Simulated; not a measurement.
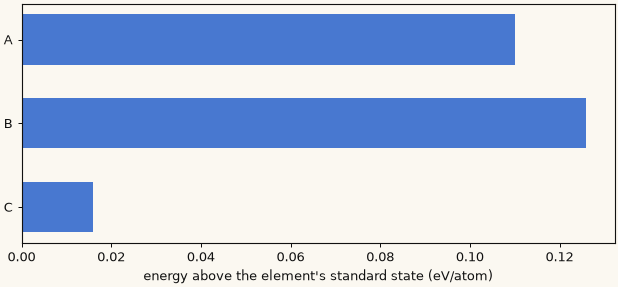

Plotted: energy above the element's standard state of each starting structure type for Sn. The labels are replaced by letters. In alphabetical order the cases are: alpha-gallium type; beta-tungsten (A15); lonsdaleite type.

How it was computed, with an electronic-structure code: a formula put on the sites of a structure type, uncorrected energy per atom over the elements' standard states (H N O F Cl as gases), plane-wave PAW DFT, cell and atoms relaxed at 0 K and 0 GPa, spin start parallel or as listed, metals to 4 meV/atom. Level: PBE, no spin polarisation.

| setting | value |
| --- | --- |
| wave cutoff | 420 eV |

The names give the starting types; a cell can relax into another structure.

> Which letter stands for which starting structure type?

A: alpha-gallium type (0.110 eV/atom); B: beta-tungsten (A15) (0.126 eV/atom); C: lonsdaleite type (0.016 eV/atom).

Timing: 3 timed runs behind this (PBE cell relaxation; inputs of 4 to 8 atoms) needed 41 s to 6.5 min of wall time each, on one thread (processor not recorded). The program was a development build.
